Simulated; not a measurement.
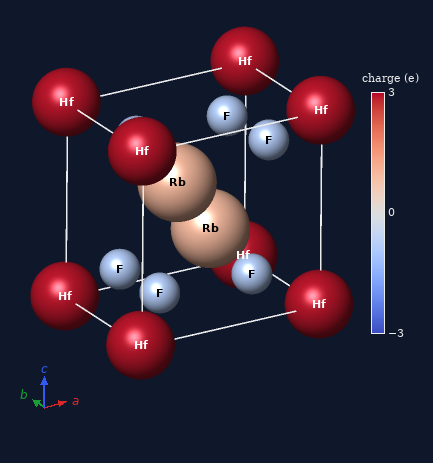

This spheres-only model is shown slightly off an axis. Atoms at the boundary of the simulation cell (the box) are drawn once for each face, edge or corner they touch. The atoms of this Rb₂HfF₆ cell are coloured by their Bader charge.

Calculation details: DFT, PAW plane waves, r2SCAN; an energy cutoff of 500 eV, k-points on a 3×3×4 grid, Gaussian smearing of 0.02 eV, no spin polarisation.

**Give the charges by element.**

Most positive: Hf; most negative: F. Charges: about Rb +0.9 e; Hf +2.9 e; F -0.8 e.

What is drawn is a generated cell, made by putting these elements into a known structure type (the compound may or may not exist in this form), with the atoms shaken; it hasn't been relaxed. It was run through an electronic-structure code as a DFT input.

At this level of theory the cell isn't at rest (stretched, at -7 GPa and force components up to 1.4 eV/Å), so its distances can differ from those at equilibrium, the more so the softer the solid.

Timing: the run behind this (9 atoms in its input) needed 2.3 min (wall time) on one thread (processor not recorded). The program was a development build.
